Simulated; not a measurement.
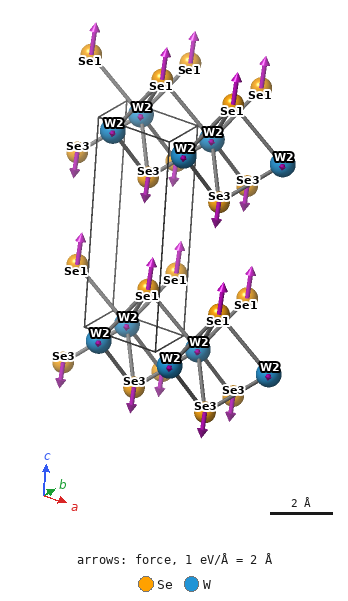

Starting geometry of a crystal of WSe2 (a generated structure, set up in R3m) with the computed forces as purple arrows. A ball-and-stick model of the cell of the calculation, repeated 2 × 1 × 1 with one cell outlined, seen slightly off an axis.

All numbers below come from DFT, PAW plane waves, PBE.

Input file:
```yaml
crystal:
  lattice:
    - [3.34335, 0.0, 0.0]
    - [-1.671675, 2.895431, 0.0]
    - [-1.671675, 0.965144, 6.564829]
  atoms:
    - { symbol: Se, position: [0.7497, 0.2503, 0.249] }
    - { symbol: W, position: [0.3333, 0.6667, 0.0] }
    - { symbol: Se, position: [0.5833, 0.4167, 0.75] }
  symmetry: { tolerance: 0.0003 }
kpoints:
  mp_grid: { grid: [6, 6, 6], shift: [0, 0, 0] }
magnetization:
  spin_polarized: false
scf:
  occupations: { method: cold, width: 0.2744 }
hamiltonian:
  pseudopotentials: { kind: paw }
  xc: pbe
basis:
  ecutwfc: 420
output:
  forces: true
  stress: true
  eigenvalues: true
  write_density: true
  write_potential: true
  elf: true
  volumetric_format: npy
relax:
  max_steps: 40
  cell: {}
```

Command:
```bash
dft run input.yaml --threads 1 --pin off --max-ram 2560MiB --backend cpu --events-out ev --progress --plain --runs-dir out
```

Q: Is this structure relaxed? If not, where do the atoms go?

A: It isn't relaxed: the largest force vector, on Se1, is 0.54 eV/Å. Measured relative to the changing cell, the final displacements run against the starting forces (cosine between the two patterns −0.98). The largest moves relative to the cell, 0.25 Å, are those of Se1 and Se3. Se3 goes along [1 −1 3]. W stays in place. The volume changes by +15.9 %, with a = b 3.343 → 3.320 Å (−0.7 %), c 6.843 → 7.947 Å (+16.1 %), α 75.9° → 77.9°, β 104.1° → 102.1°. Some distances before and after: Se1–W2 2.529 → 2.548 Å. The space group stays R3m (No. 160). The energy falls by 17.1 meV per atom in 11 accepted moves (14 points after the start). The largest force component goes from 0.54 to 0.0061 eV/Å. Pressure: 2.34 GPa at the start and −0.01 GPa at the end. The line search rejected the trial step at point 1 of the run, counted from 0. At 2 points the geometry stayed and the basis and grid were re-selected for the new cell (energy shift of 0.7 meV per atom at most each time).

Cost: the run behind this (3 atoms in its input) took 2.2 min (wall time) on one thread (processor not recorded). The program was a development build.
